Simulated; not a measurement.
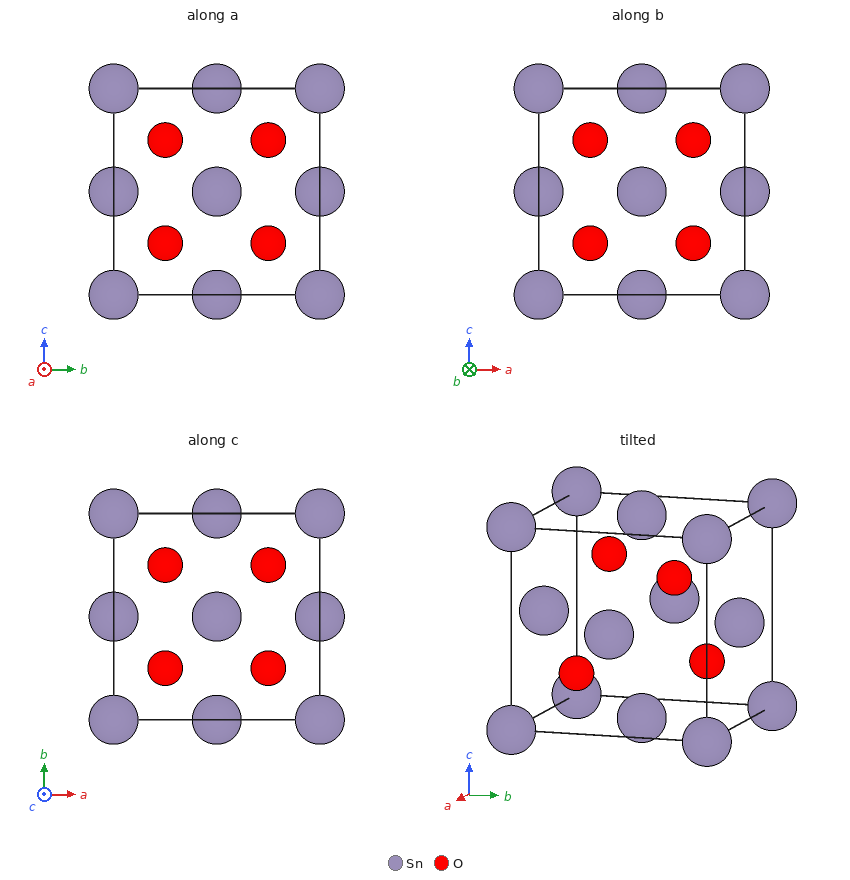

Drawn in the spheres-only manner and seen along the a axis, along the b axis, along the c axis and slightly off an axis. The lines enclose the conventional unit cell; boundary atoms appear with their images.

Lattice parameters: a = 5.3862 Å, b = 5.3862 Å, c = 5.3862 Å, α = 90.000°, β = 90.000°, γ = 90.000°.

Q: Express the structure as a CIF in P1 with every atom of the cell.

A:
```cif
data_structure
_symmetry_space_group_name_H-M 'P 1'
_symmetry_Int_Tables_number 1
_cell_length_a 5.3862
_cell_length_b 5.3862
_cell_length_c 5.3862
_cell_angle_alpha 90.000
_cell_angle_beta 90.000
_cell_angle_gamma 90.000
_cell_volume 156.26
loop_
_atom_site_label
_atom_site_type_symbol
_atom_site_fract_x
_atom_site_fract_y
_atom_site_fract_z
_atom_site_occupancy
Sn1 Sn 0.0000 0.0000 0.0000 1
O1 O 0.2500 0.2500 0.7500 1
Sn2 Sn 0.0000 0.5000 0.5000 1
O2 O 0.2500 0.7500 0.2500 1
Sn3 Sn 0.5000 0.0000 0.5000 1
O3 O 0.7500 0.2500 0.2500 1
Sn4 Sn 0.5000 0.5000 0.0000 1
O4 O 0.7500 0.7500 0.7500 1
```

Starting structure: a structure type filled with these elements by a generator (whether the compound takes this form wasn't checked). Earlier steps of the study, as a rule a relaxation of our own, may have changed the cell and positions, so they can lie some per cent off the listed ones. The program was used for an electronic-structure calculation on it.

Timing: the PBEsol phonon run behind this took 8.4 s of wall time on 4 threads of virtual AMD Turin (Zen 5), with a peak memory of 0.54 GiB. Command: `dft run input.yaml --threads 4 --pin off --max-ram 12288MiB --backend cpu --events-out ev --progress --plain --runs-dir out`. The host was shared, and the program was a development build.
